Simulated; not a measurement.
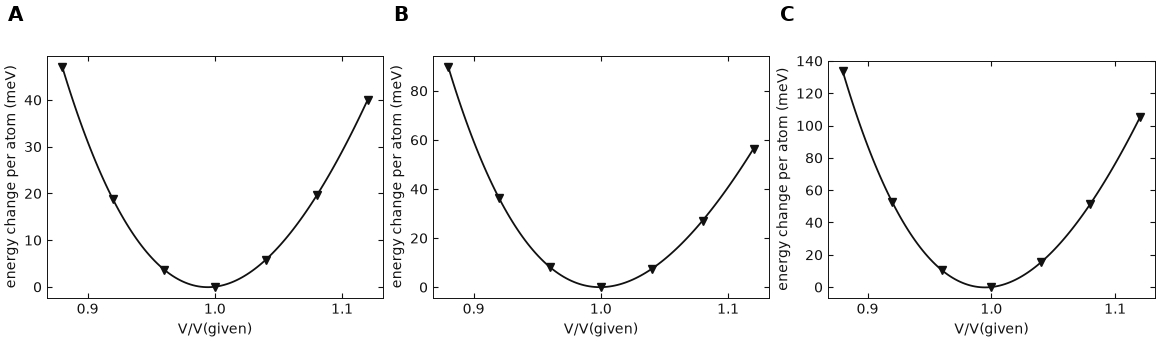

Each panel shows the energy change per atom against V/V(given) for one of these solids: Cu, P6_3/mmc (No. 194), 12.3 Å³/atom; Lu, Pm-3m (No. 221), 34.4 Å³/atom; Nb, Pm-3m (No. 221), 20.4 Å³/atom.

Calculation: plane-wave DFT, scalar-relativistic PAW made under PBE with cores redone for the functional, no dispersion; the given relaxed cell is scaled uniformly, energy at zero smearing counts from the unscaled cell, pressure at the given Fermi-Dirac smearing is positive in compression. Level: revPBE, no spin polarisation.

Question: Match the panels to the solids.

Answer: A is Lu (energy change per atom from 0.00 meV to 47.12 meV, V0 34.17 Å³/atom, B0 28 GPa); B is Cu (energy change per atom from 0.00 meV to 89.85 meV, V0 12.28 Å³/atom, B0 127 GPa); C is Nb (energy change per atom from 0 meV to 133 meV, V0 20.3 Å³/atom, B0 128 GPa).

Timing: 21 timed runs behind this (revPBE equation of state) needed 1 to 3.5 s of wall time each (median 1.4 s), on 2 threads (processor not recorded). The program was a development build.
